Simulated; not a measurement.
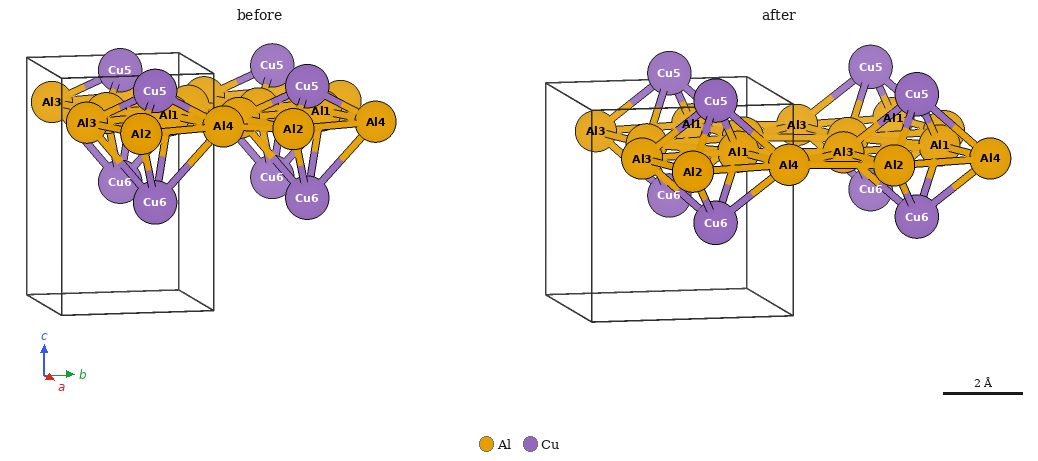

The structure of crystalline Al$_{2}$Cu (a generated structure, set up in P4) (coarse preliminary run) before (left) and after (right) a relaxation, at one scale.

Style: ball-and-stick. Shown: the cell of the calculation, repeated 2 × 2 × 1 with one cell outlined, slightly off an axis.

These are results of DFT PBE, scalar-relativistic, plane waves, PAW, not measurements. (plane-wave cutoff 420 eV; k-point mesh 4 × 4 × 4; occupations gaussian; smearing width 0.1 eV; no spin polarisation; cell and atoms relaxed; force threshold 0.04 eV/Å; at most 70 steps)

What changed between the two?

The energy falls by 31.320 eV per cell of the calculation in 12 accepted moves (15 points after the start). The largest force component goes from 11 to 0.032 eV/Å. Pressure: 118.45 GPa at the start and 0.15 GPa at the end. The line search rejected the trial step at point 13 of the run, counted from 0. The SCF was repeated twice at an unchanged geometry on a basis and grid sized afresh for the cell, which shifted the energy by 0.761 eV per cell of the calculation at most. Cu5 moves most relative to the cell: 0.63 Å along +c. By element the largest moves are Cu 0.63 Å, Al 0.47 Å. The volume changes by +56.2 %, with a = b 3.956 → 5.233 Å (+32.3 %), c 6.066 → 5.416 Å (−10.7 %). Some distances before and after: Al1–Al2 1.638 → 2.700 Å, Cu5–Cu6 3.214 → 2.288 Å, Al1–Al3 1.842 → 2.665 Å, Al1–Cu5 1.963 → 2.499 Å. New near contacts form, among them: Cu5–Cu6 (3.21 → 2.29 Å). Bond angles that change, for instance: Al1–Cu5–Al2 128.0° → 102.5°, Al1–Cu6–Al2 83.1° → 102.5°, Al1–Cu5–Al3 78.9° → 66.9°. The space group (tolerance 0.01 Å) goes from P4 (No. 75) to P4/m (No. 83). The run took 84 s on 1 thread of Intel(R) Xeon(R) Platinum 8488C (Sapphire Rapids) (shared host), peak memory 0.42 GiB.

Limits of the set-up: the k-point mesh may be coarse for a cell with partly filled bands.
